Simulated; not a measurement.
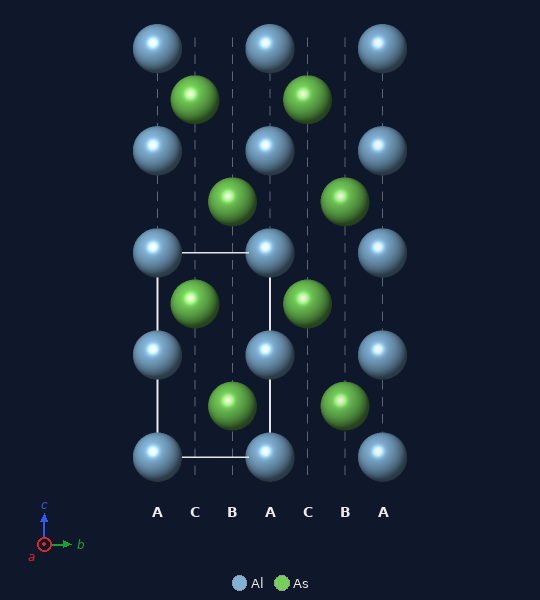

The picture looks along a close-packed row of the hexagonal mesh; c points upwards. The dashed lines mark the three columns A (0, 0), B (1/3, 2/3) and C (2/3, 1/3). The sequence starts with the first layer at or above the cell's origin.

AlAs (space group P6_3/mmc, No. 194): the geometry relaxed with DFT, r2SCAN, plane waves, PAW; the starting structure was generated, so it need not be a known form of this composition.

Question: List the layers of one repeat.

Answer: Al(A) – As(B) – Al(A) – As(C) (four layers in 5.91 Å).

Question: How are the As layers alone stacked?

Answer: As layers alone: BC, the hexagonal close-packed type.

Question: Which positions between or in the As layers do the other atoms fill?

Answer: Al: two octahedral sites, counted in one hexagonal cell.

Heights of the layers:

```json
{"layer": "1", "atoms (column)": "Al(A)", "height (Å)": "0.00", "to next (Å)": "1.48"}
{"layer": "2", "atoms (column)": "As(B)", "height (Å)": "1.48", "to next (Å)": "1.48"}
{"layer": "3", "atoms (column)": "Al(A)", "height (Å)": "2.95", "to next (Å)": "1.48"}
{"layer": "4", "atoms (column)": "As(C)", "height (Å)": "4.43", "to next (Å)": "1.48"}
```

Time and hardware: the r2SCAN relaxation behind this (4 atoms in its input) needed 20 s of wall time on 2 threads (processor not recorded). The command was `dft run input.yaml --threads 2 --pin off --max-ram 2211MiB --backend cpu --events-out ev --progress --plain --runs-dir out`. The program was a development build.
